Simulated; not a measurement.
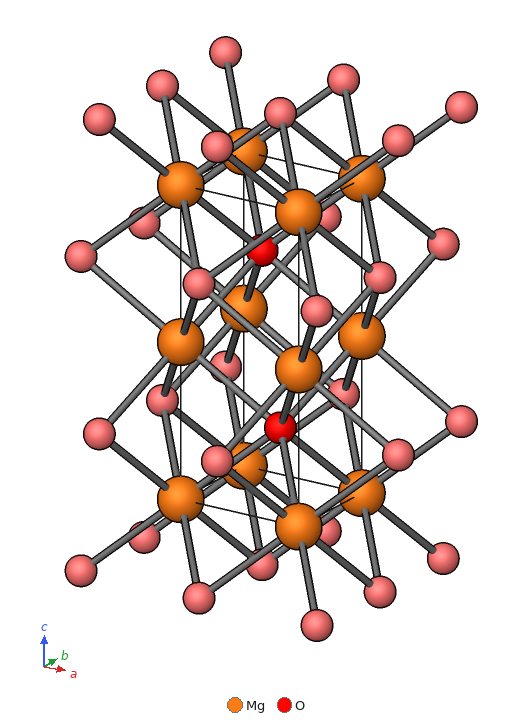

This ball-and-stick model is shown slightly off an axis. Thin lines show the conventional unit cell, with boundary atoms drawn in all their periodic places. Outside the box, the atoms bonded to those within are drawn, in fainter colours. Cell: a = 2.96 Å, b = 2.96 Å, c = 5.16 Å, α = 90.00°, β = 90.00°, γ = 120.00°.

Starting structure: a random cell made by a generator, so it need not be a real form of the compound. Earlier steps of the study may have refined or changed the cell and positions. The program was used for an electronic-structure calculation on it.

Write a short crystallographic description.

Answer. Formula: MgO. Space group: P6_3/mmc (No. 194). Lattice: primitive hexagonal. This arrangement goes by the name nickel arsenide (NiAs) type. Counting shared atoms by their share gives 2 Mg, 2 O, or 4 atoms. Mg is surrounded by six O in an octahedral arrangement at about 2.1 Å. Each O has six Mg in a distorted trigonal prismatic arrangement at about 2.1 Å. The bonds build a three-dimensional framework.

Level of theory and settings: DFT PBE, scalar-relativistic, plane waves, PAW, E_cut = 420 eV, k-points on a 12×12×6 grid, Gaussian smearing of 0.02 eV, no spin polarisation.

What does the calculation say: metal or gapped?

Answer. An insulator at this level, with a gap of 4.13 eV, direct.

How charged are the atoms, by the Bader scheme?

Answer. Mg +1.71 e; O -1.71 e.

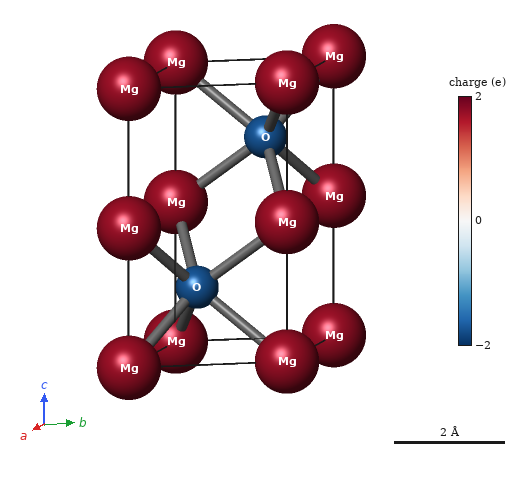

The atoms coloured by those charges. The run's cell of 4 atoms is drawn.

Is the structure relaxed at this level of theory?

Answer. Yes. All forces vanish to within 0.01 eV/Å. The pressure is 0.0 GPa, close to zero.

Timing: the PBE single point behind this (4 atoms in its input) took 26 s of wall time on one thread of Arm Neoverse V1, with a peak memory of 0.34 GiB. Launch command: `dft run input.yaml --threads 1 --pin off --max-ram 2048MiB --backend cpu --events-out ev --progress --plain --runs-dir out`. The host was shared with other jobs. The program was a development build.
